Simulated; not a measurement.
## Electronic structure of RbCdCl₃ in real space

```
CELL_PARAMETERS angstrom
5.34870 0.00000 0.00000
0.00000 5.34870 0.00000
0.00000 0.00000 5.34870
ATOMIC_POSITIONS crystal
Rb 0.00000 0.00000 0.00000
Cd 0.50000 0.50000 0.50000
Cl 0.50000 0.50000 0.00000
Cl 0.50000 0.00000 0.50000
Cl 0.00000 0.50000 0.50000
```

Space group Pm-3m; a generated structure, not necessarily the stable one; changed on purpose from its base cell (volume × 1.046 of the coarse rest volume).

These are results of an electronic-structure code, DFT PBE, scalar-relativistic, plane waves, PAW, not measurements.

In a PAW calculation such maps are meaningful between the atoms, not at the nuclei.

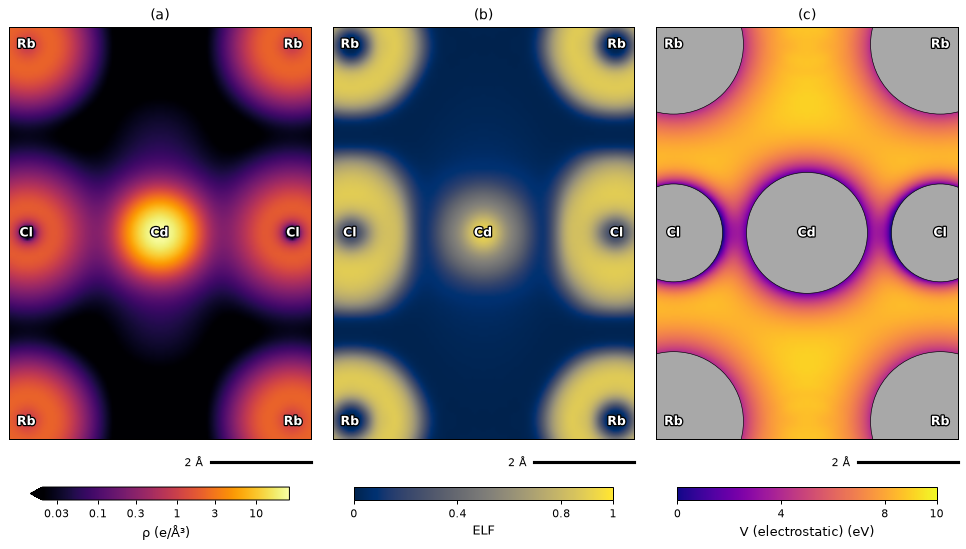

Figure 1. (a) valence pseudo-density; (b) ELF; (c) electrostatic potential energy of an electron on the (011̄) plane of the conventional cell. Grey discs cover the atomic cores in the potential map.

### What do the fields say about this system?

Atoms in the plane: Rb, Cd and Cl.
Cd–Cl (2.67 Å): ρ at the midpoint is about 0.28 e/Å³; the ELF peaks at about 0.85 in the valence shell of Cl, 0.8 Å from its nucleus, and drops to about 0.10 between the two atoms; no shared electron pair shows on this line.
Rb–Cl (3.78 Å): ρ at the midpoint is about 0.03 e/Å³; the ELF is about 0 at the midpoint; a largely ionic contact.
Between the atoms the lowest density in this plane is 0.005 e/Å³.
The features right at Rb and Cd lie inside the PAW spheres, where the map follows smoothed inner orbitals and isn't to be read closely.
Outside the cores the potential energy rises away from the atoms and is highest about 2.0 Å from the nearest atoms; its zero is arbitrary.

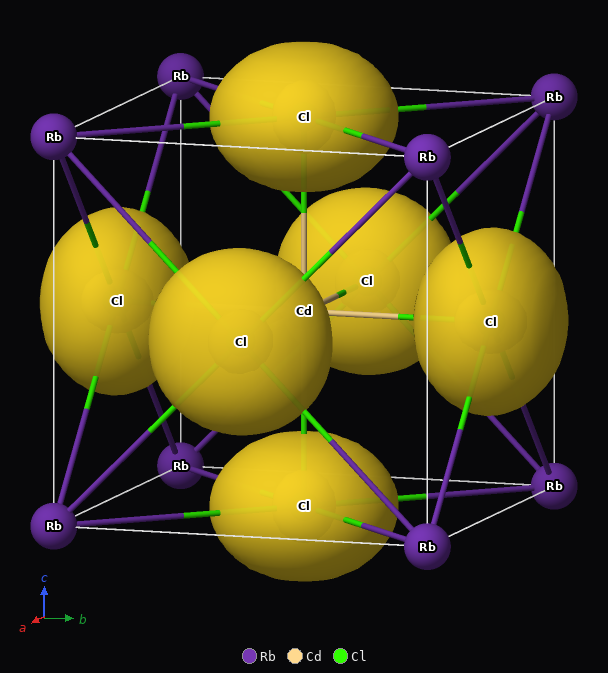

Figure 2. Isosurface of the ELF at 0.75 (yellow), seen slightly off an axis. Only the valence region is drawn (cores and ρ < 0.01 e/Å³ removed). Sticks mark near contacts.

### What do the ELF domains correspond to?

At this value the surface marks out three regions wrapped around Cl (the valence shell of each), counted in one cell of 5 atoms. Regions shared between cells count once.

### Does the calculation make it a metal, or give it a gap?

It is gapped, with a Kohn–Sham gap of 1.7 eV on the k-point mesh (the band edges may lie off the mesh, which would make the gap smaller).

Timing: the PBE single point behind this (5 atoms in its input) took 4 s on one thread of Intel Xeon 6975P-C (Granite Rapids). Command: `dft run input.yaml --threads 1 --pin off --max-ram 1228MiB --backend cpu --events-out ev --progress --plain --runs-dir out`. The host was shared, so the time is rough. The program was a development build.
